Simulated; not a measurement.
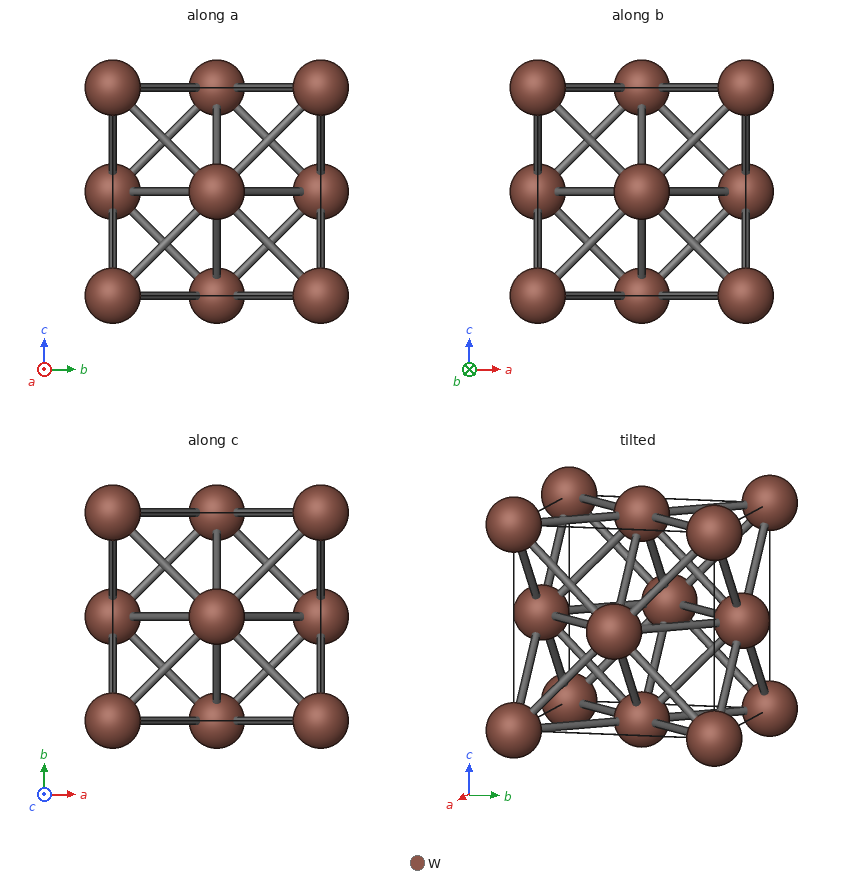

Shown here is a ball-and-stick view of the crystal, taken along the a axis, along the b axis, along the c axis and slightly off an axis. The parallelepiped is the conventional unit cell.

Lattice parameters: a = 4.0139 Å, b = 4.0139 Å, c = 4.0139 Å, α = 90.000°, β = 90.000°, γ = 90.000°.

### Convert the drawing into a CIF in P1 with every atom of the cell.

```cif
data_structure
_symmetry_space_group_name_H-M 'P 1'
_symmetry_Int_Tables_number 1
_cell_length_a 4.0139
_cell_length_b 4.0139
_cell_length_c 4.0139
_cell_angle_alpha 90.000
_cell_angle_beta 90.000
_cell_angle_gamma 90.000
_cell_volume 64.67
loop_
_atom_site_label
_atom_site_type_symbol
_atom_site_fract_x
_atom_site_fract_y
_atom_site_fract_z
_atom_site_occupancy
W1 W 0.0000 0.0000 0.0000 1
W2 W 0.0000 0.5000 0.5000 1
W3 W 0.5000 0.0000 0.5000 1
W4 W 0.5000 0.5000 0.0000 1
```

The cell started as a structure type filled with this element by a generator (whether the element takes this form wasn't checked). The cell was then set to another volume. An electronic-structure calculation with the program was run on it.

Run time: the HSE06 single point behind this took 18 s on 4 threads (processor not recorded). The program was a development build.
